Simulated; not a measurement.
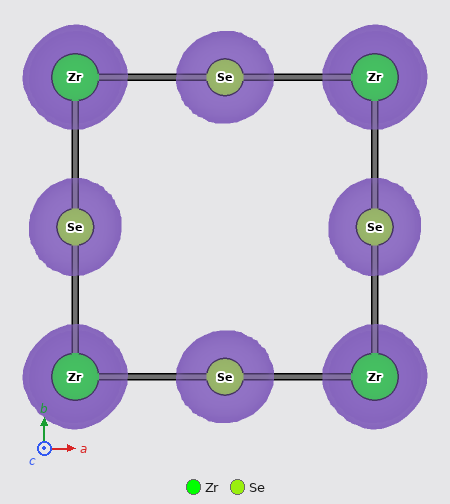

Figure. ZrSe3. Isosurface of the valence charge density (pseudo) at 1 e/Å³ (purple), seen along the c axis. Sticks mark near contacts.

Space group Pm-3m; a cell that goes back to a database of computed crystals (as listed there, or changed since), not necessarily the ambient phase; started from the ReO3-221 prototype, which need not be the ambient phase.

Method: DFT, PBEsol, plane waves, PAW.

Core electrons are frozen (PAW), and the valence fields are smoothed inside the atomic spheres.

```yaml
crystal:
  lattice:
    - [5.17838, 0.00000, 0.00000]
    - [0.00000, 5.17838, 0.00000]
    - [0.00000, 0.00000, 5.17838]
  atoms:
    - { symbol: Zr, position: [0.00000, 0.00000, 0.00000] }
    - { symbol: Se, position: [0.00000, 0.50000, 0.00000] }
    - { symbol: Se, position: [0.50000, 0.00000, 0.00000] }
    - { symbol: Se, position: [0.00000, 0.00000, 0.50000] }
```

> Which contacts does the surface bridge?

At this value the density breaks into separate islands; it holds about 70 % of the electrons treated as valence (semicore included). It bridges none of the near contacts. It is pinched off along the shortest Zr–Se (2.59 Å) contacts. On the grid the lowest density along these lines, outside the cores, is 0.43 e/Å³ (Zr–Se, 2.59 Å).

Run time: the PBEsol relaxation behind this (4 atoms in its input) took 7.2 s of wall time on 2 threads of AMD EPYC 7R13 (Zen 3), with a peak memory of 0.65 GiB. Command: `dft run input.yaml --threads 2 --pin off --max-ram 20275MiB --backend cpu --events-out ev --progress --plain --runs-dir out`. The host was shared, and the program was a development build.
